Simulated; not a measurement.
**Band-structure calculation of LaPd3B (part 1 of 2)**

- system: LaPd3B (5 atoms in the cell)
- method: DFT PBE, spin-orbit coupling, plane waves, PAW

It belongs to a series of runs on one base structure; here: spin-orbit coupling: bands, spin texture, Fermi surface. Figures and captions count atoms from 1; the log counts them from 0 in places.

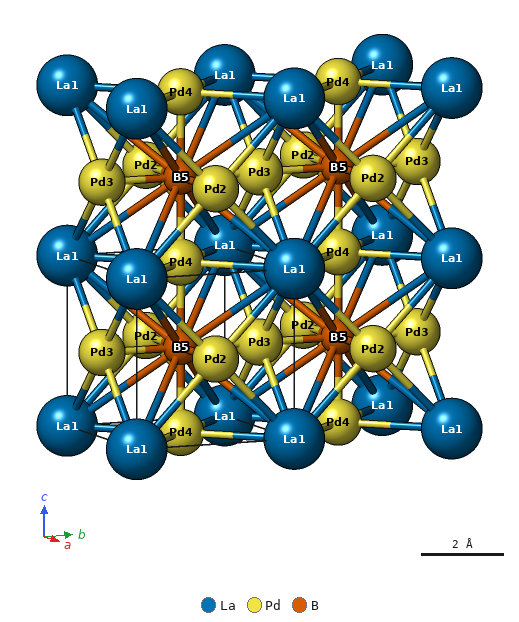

*The structure (ball-and-stick view of the cell of the calculation, repeated 1 × 2 × 2, seen slightly off an axis; atoms are numbered from 1 in the order of the input).*

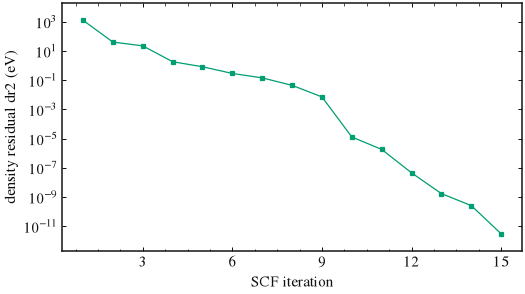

*Convergence of the self-consistent field: density residual dr2 against the SCF iteration.*

The residual falls at every step.

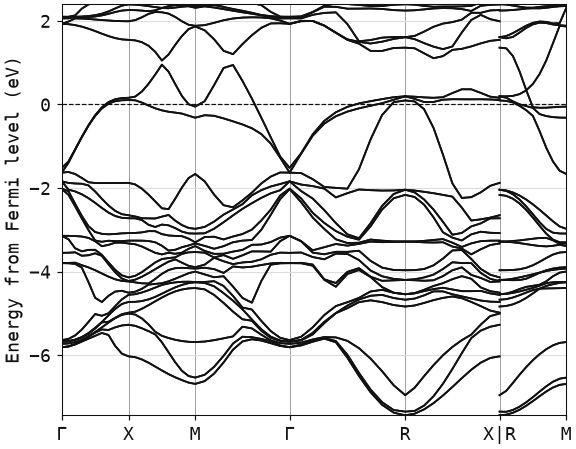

*Band structure along Γ–X–M–Γ–R–X|R–M, with energies from the Fermi level.*

Bands cross the Fermi level: a metal at this level of theory.

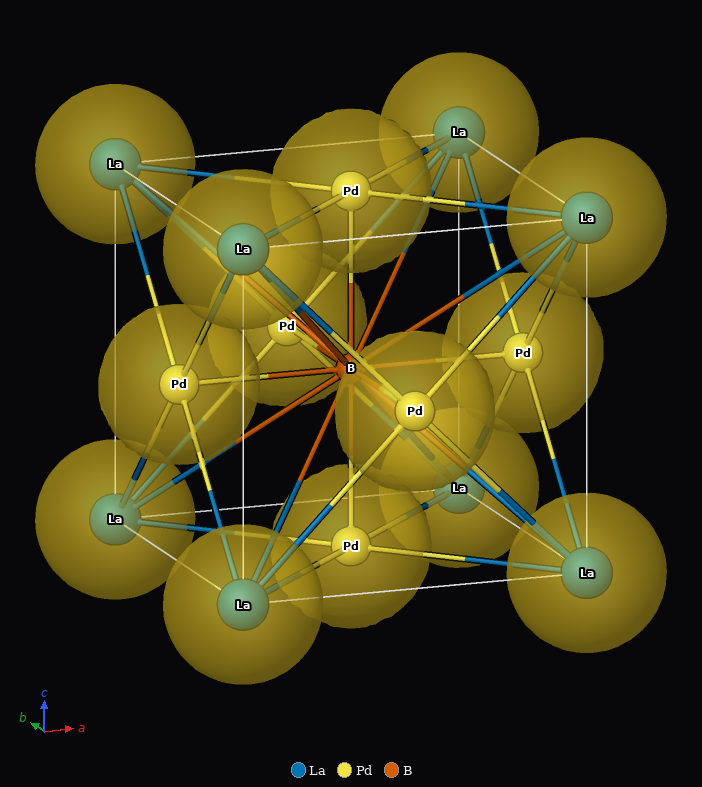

*Isosurface of the valence charge density (pseudo) at 1 e/Å³ (yellow), seen slightly off an axis. Sticks mark near contacts. The outline is the cell set on symmetry axes.*

At this value the density breaks into separate islands; it holds about 70 % of the electrons treated as valence (semicore included). It is pinched off along the B–Pd (2.11 Å), La–Pd (2.99 Å) and La–B (3.66 Å) contacts. On the grid the lowest density along these lines, outside the cores, is 0.6 e/Å³ (B–Pd, 2.11 Å), 0.22 e/Å³ (La–Pd, 2.99 Å) and 0.15 e/Å³ (La–B, 3.66 Å). The plotted fields are those of the smooth pseudo-waves, so they aren't physical inside the PAW spheres.

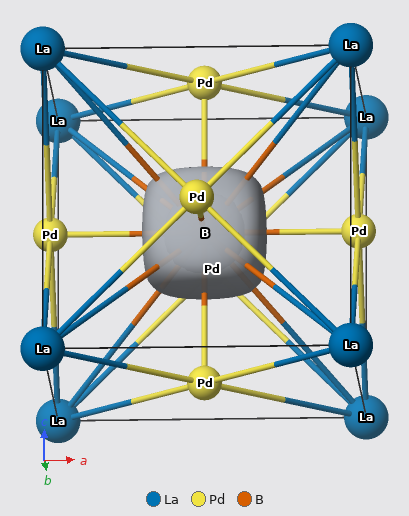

*Isosurface of the electron localisation function at 0.5 (grey), seen at an oblique angle. Only the valence region is drawn (cores and ρ < 0.01 e/Å³ removed). Sticks mark near contacts. The outline is the cell set on symmetry axes.*

Profiles from the grid: B–Pd (2.11 Å): the ELF is about 0.30 at the midpoint. La–Pd (2.99 Å): the ELF is about 0.15 at the midpoint; no localised pair between them.

These pictures come from the run below.

Input
```yaml
crystal:
  lattice:
    - [4.2290037092, 0.0, 0.0]
    - [0.0, 4.2290037092, 0.0]
    - [0.0, 0.0, 4.2290037092]
  atoms:
    - { symbol: La, position: [0.0, 0.0, 0.0] }
    - { symbol: Pd, position: [0.0, 0.5, 0.5] }
    - { symbol: Pd, position: [0.5, 0.0, 0.5] }
    - { symbol: Pd, position: [0.5, 0.5, 0.0] }
    - { symbol: B, position: [0.5, 0.5, 0.5] }
basis:
  ecutwfc: 420
  ecutrho_ratio: 4
kpoints:
  mp_grid: { grid: [6, 6, 6] }
  band_path:
    path:
      - [[0.0, 0.0, 0.0], [0.0, 0.5, 0.0], [0.5, 0.5, 0.0], [0.0, 0.0, 0.0], [0.5, 0.5, 0.5], [0.0, 0.5, 0.0]]
      - [[0.5, 0.5, 0.5], [0.5, 0.5, 0.0]]
    npoints: 10
hamiltonian:
  xc: pbe
scf:
  occupations: { method: gaussian, width: 0.05 }
output:
  forces: true
  stress: true
  eigenvalues: true
  populations: true
  hubbard: { sites: [{ species: La, l: f }] }
  eigenstates:
    nscf_kmesh: { grid: [8, 8, 8] }
    de_dk: true
    e_range: [-2.5, 2.5]
  write_density: true
  write_potential: true
  elf: true
  volumetric_format: npy
magnetization:
  noncollinear: true
  spin_orbit: true
```

Run as:
```bash
dft run input.yaml --threads 8 --pin off --max-ram 15360MiB --backend cpu --events-out ev --progress --plain --runs-dir out
```

Output
```
La: projections on atomic orbitals take those of the free atom [Kr 4d10] 4f0 5s2 5p6 5d1 6s2, of charge +0.00 (hamiltonian.pseudopotentials.projection_atoms); the dataset's partial waves leave at most 8.5e-6 of an orbital's norm unspanned inside its sphere
Engine: dft, aarch64-unknown-linux-gnu
Pseudopotentials: kind: paw_fr
Pseudopotential: La, paw_fr, valence charge 11, recommended cutoff 420 eV (normal), La.paw#standard-fr
Pseudopotential: Pd, paw_fr, valence charge 18, recommended cutoff 420 eV (normal), Pd.paw#standard-fr
Pseudopotential: B, paw_fr, valence charge 3, recommended cutoff 420 eV (normal), B.paw#standard-fr
Functional definition: PBE
  parameter kappa = 0.804
  parameter beta = 0.06672455060314922
  exchange = pbe_x(kappa = kappa, mu = beta*pi^2/3)
  correlation = pbe_c(beta = beta)
non-collinear run that drives no moment, with spin-orbit: no starting moment large enough to seed its density (crystal.atoms[].spin), no starting occupations that ask for one, no magnetisation constraint and no magnetic field, so the semilocal B_xc is pinned to zero
Crystal: 5 atoms, lattice volume = 75.634 Å³
Basis set: ecut = 420 eV, 1419 PW (Γ), exchange–correlation on 60×60×60 points (8 copies of the dense FFT grid, shifted against one another)
Bands: 82, of which v1, the nominal top of the filled ones, is band 68 counted from 1 (67 counted from 0)
Symmetry: 48 space group operations + 48 with time reversal
Magnetic group: BNS 221.93 (UNI 1595), of the structure as read, at distance tolerance 4.2e-5 Å
k-points: 20 of 216
Projection manifold: j_resolved (fully-relativistic pseudo-atomic orbitals)
Non-local potential: La, projectors of the file, l = 0: 3, l = 1: 4, l = 2: 4, l = 3: 6
Non-local potential: Pd, projectors of the file, l = 0: 2, l = 1: 4, l = 2: 4, l = 3: 2
Non-local potential: B, projectors of the file, l = 0: 2, l = 1: 4, l = 2: 2
PAW form: soft (Blöchl's): semilocal exchange-correlation on the pseudo side does not see the compensation charge
PAW one-centre angular grid: La, 590 points (default); XC on 64 Gauss nodes
PAW one-centre angular grid: Pd, 590 points (default); XC on 64 Gauss nodes
PAW one-centre angular grid: B, 110 points (default); XC on 64 Gauss nodes
Initial density: superposition of atomic densities (chi_scale 0.1, normalization cell, long waves kept (reshape's long-wave potential 0.00 eV rms))
Initial wavefunctions: pseudopotential atomic-orbital guess
Functional: x = pbe(κ = 0.804, μ = 0.2195149727645171), c = pbe(β = 0.06672455060314922)
```

Cost: the PBE single point with spin-orbit coupling behind this (5 atoms in its input) took 29 s (wall time) on 8 threads of Arm Neoverse V1, with a peak memory of 1.3 GiB. The host was shared, so the time is rough. The program was a development build.
